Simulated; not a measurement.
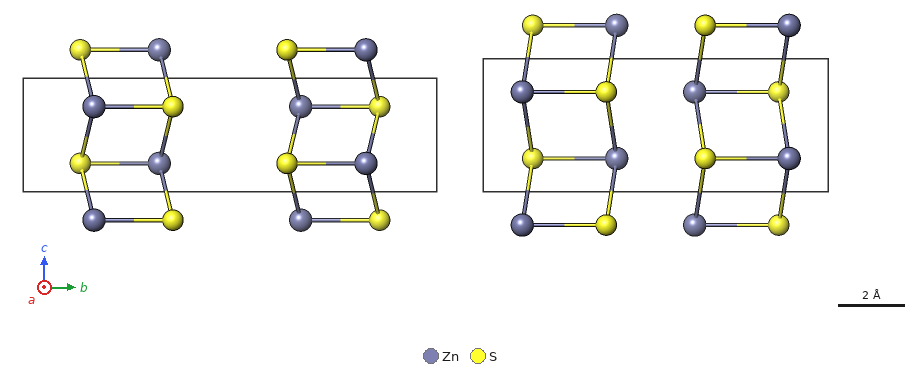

Two geometries of crystalline ZnS (built on the TlCl-63 type type), drawn at one scale. One is the start of a relaxation, the other its converged end. Style: ball-and-stick. Shown: the conventional cell (2 times the calculation's cell), along the a axis. Lengths and directions refer to the drawn axes.

Method: DFT, PBEsol, plane waves, PAW. (plane-wave cutoff 420 eV; k-point mesh 6 × 6 × 6; occupations fermi dirac; smearing width 0.03 eV; no spin polarisation; cell and atoms relaxed; force threshold 0.01 eV/Å; at most 120 steps)

Q: Which of the two is the end point?

A: The left one is the relaxed one. The largest moves relative to the cell, 0.73 Å, are those of Zn atoms. Largest moves by element: Zn 0.73 Å, S 0.07 Å. Cell: a 3.671 → 3.448 Å (−6.1 %), b 10.505 → 12.592 Å (+19.9 %), c 4.054 → 3.458 Å (−14.7 %). Volume −4.0 %. Near-neighbour distances that change, for instance: S–Zn 2.753 → 2.477 Å, S–Zn 2.556 → 2.404 Å. Bond angles that change, for instance: S–Zn–S 83.4° → 99.7°, Zn–S–Zn 96.6° → 80.3°, S–Zn–S 94.8° → 88.6°. The space group stays Cmcm (No. 63). The energy falls by 1.502 eV per cell of the calculation in 12 accepted moves (15 points after the start). Largest force component: 0.98 eV/Å at the start, 0.00058 eV/Å at the end. Pressure: −12.22 GPa at the start and 0.00 GPa at the end. The line search rejected the trial step at point 13 of the run, counted from 0. At 2 points the geometry stayed and the basis and grid were re-selected for the new cell (energy shift of 6.4 meV per cell of the calculation at most each time). The run took 42 s on 2 threads of Arm Neoverse V2, with other jobs on the host, peak memory 0.41 GiB.
